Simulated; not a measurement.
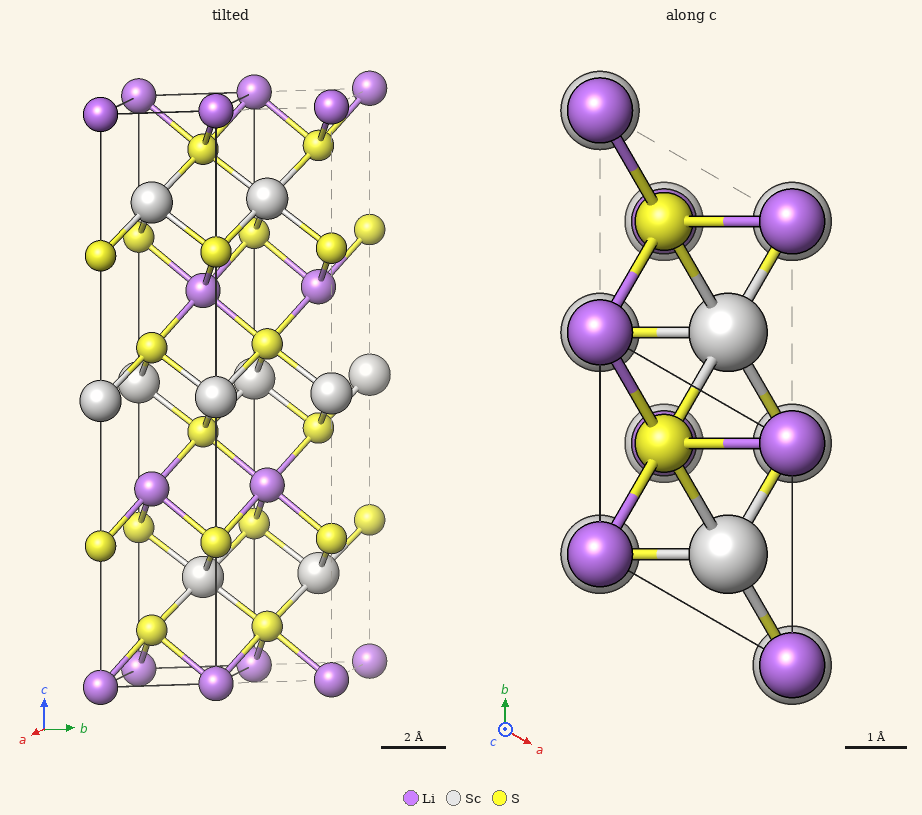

This ball-and-stick model is shown slightly off an axis and along the c axis. The structure is repeated 1×2×1 times; solid lines mark one conventional unit cell.

LiScS$_{2}$, space group R-3m (No. 166), a = 3.69 Å, b = 3.69 Å, c = 18.23 Å, α = 90.00°, β = 90.00°, γ = 120.00°.

The numbers come from G0W0 on PBE, plane waves, PAW, using plane-wave cutoff 420 eV, k-points about 0.50 Å⁻¹ apart, no spin polarisation.

Question: Classify it as metallic or gapped, with the value.

Answer: A semiconductor with a GW gap of 2.94 eV on the k-mesh; by the Kohn–Sham levels that the GW step starts from, with a gap of 1.49 eV, indirect; the smallest direct gap is 2.40 eV.

Starting structure: a structure type filled with these elements by a generator (whether the compound takes this form wasn't checked). Earlier steps of the study may have refined or changed the cell and positions. It was run through an electronic-structure code as a DFT input.

Run time: the run behind this (4 atoms in its input) needed 80 s of wall time on 2 threads (processor not recorded). The program was a development build.
